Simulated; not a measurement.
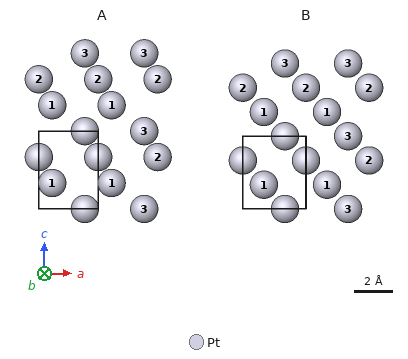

Two geometries of crystalline Pt (built on the trigonal selenium_152 type) (coarse preliminary run), drawn at one scale. One is the start of a relaxation, the other its converged end. The picture is a spheres-only view of the cell of the calculation, repeated 2 × 1 × 2 with one cell outlined, seen along the b axis.

Computed with DFT PBEsol, scalar-relativistic, plane waves, PAW. Settings: plane-wave cutoff 420 eV; k-point mesh 6 × 6 × 4; occupations gaussian; smearing width 0.1 eV; no spin polarisation; cell and atoms relaxed; force threshold 0.04 eV/Å; at most 70 steps.

Q: Which one is relaxed?

A: Structure B is the relaxed one. Case: trigonal selenium type (P3_121, No. 152). After 5 accepted moves (6 points after the start) the energy has fallen by 3585 meV per atom. The largest force component goes from 25 to 0.0053 eV/Å. Pressure: 129.15 GPa at the start and −0.05 GPa at the end. At 1 point the geometry stayed and the basis and grid were re-selected for the new cell (energy shift of 0.5 meV per atom at most each time). The largest moves relative to the cell, 0.42 Å, are those of Pt1, Pt2 and Pt3. Pt1 goes along +a. The drawn cell changes as follows: a = b 3.666 → 3.898 Å (+6.3 %), c 4.159 → 3.888 Å (−6.5 %); the volume changes by +5.7 %. Near-neighbour distances that change, for instance: Pt1–Pt2 1.992 → 2.596 Å, Pt1–Pt2 (another image) 2.885 → 2.597 Å. Among the angles between lasting bonds that change: Pt2–Pt1–Pt3 103.1° → 82.7°. The space group (tolerance 0.01 Å) goes from P3_121 (No. 152) to R-3m (No. 166). The run took roughly 30 core-seconds on a shared host.

Limits of the set-up: the k-point mesh may be coarse for a cell with partly filled bands.
